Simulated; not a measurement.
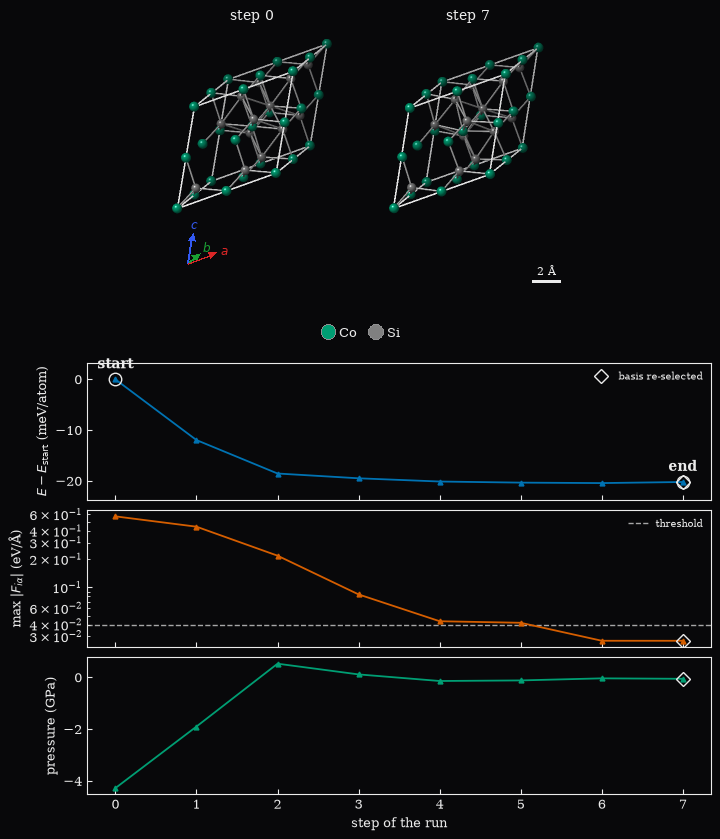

First and last geometry of a relaxation of a crystal of Co8Si13 (a generated structure, set up in P1) (coarse preliminary run), with the history of the run. Style: ball-and-stick. Shown: the cell of the calculation, reduced to other axes (origin shifted), slightly off an axis. Lengths and directions refer to the drawn axes.

Case: 3 of 16 Si atoms taken out at random.

Level of theory: DFT PBE, scalar-relativistic, plane waves, PAW. Set-up: plane-wave cutoff 420 eV; k-point mesh 2 × 2 × 2; occupations gaussian; smearing width 0.1 eV; mesh shifted by (0.5, 0.5, 0.5); collinear spin; cell and atoms relaxed; force threshold 0.04 eV/Å; at most 50 steps.

### Did the run converge, and what did it change?

It converged. The largest move relative to the cell is that of a Co atom, 0.32 Å along [−1 −1 −1]. By element the largest moves are Co 0.32 Å, Si 0.11 Å. Cell: a 7.580 → 7.364 Å (−2.8 %), b 7.580 → 7.446 Å (−1.8 %), c 7.580 → 7.449 Å (−1.7 %), α 60.0° → 60.9°, β 60.0° → 60.8°, γ 60.0° → 60.8°. Volume −4.5 %. Some distances before and after: Co–Si 2.269 → 2.487 Å, Si–Si 2.707 → 2.576 Å, Si–Si 2.724 → 2.608 Å, Si–Si 2.704 → 2.601 Å. Bond angles that change, for instance: Si–Co–Si 110.5° → 107.2°, Si–Co–Si 72.1° → 68.9°, Si–Co–Si 112.0° → 108.8°. The space group (tolerance 0.01 Å) goes from P1 (No. 1) to Cm (No. 8). Over 6 accepted moves (7 points after the start) the energy falls by 20.2 meV per atom. Largest force component: 0.57 eV/Å at the start, 0.027 eV/Å at the end. The pressure goes from −4.27 to −0.05 GPa. The SCF was repeated once at an unchanged geometry on a basis and grid sized afresh for the cell, which shifted the energy by 0.2 meV per atom at most. The program noted that the starting moments weren't kept. Cost: 72 s on 4 threads of AMD EPYC 9R45 96-Core Processor (Zen 5), with other jobs on the host, peak memory 1.2 GiB.

```tsv
step	E − E(0), meV/atom	largest force component, eV/Å	pressure, GPa	volume, Å³/atom	note
0	0.00	0.5720	-4.27	14.664	
1	-11.94	0.4439	-1.90	14.361	
2	-18.52	0.2179	0.53	14.021	
3	-19.46	0.0842	0.12	14.045	
4	-20.09	0.0436	-0.14	14.041	
5	-20.31	0.0420	-0.11	14.030	
6	-20.40	0.0270	-0.03	14.012	
7	-20.18	0.0270	-0.05	14.012	same geometry, new basis
```

Limits of the set-up: the k-point mesh may be coarse for a cell with partly filled bands.
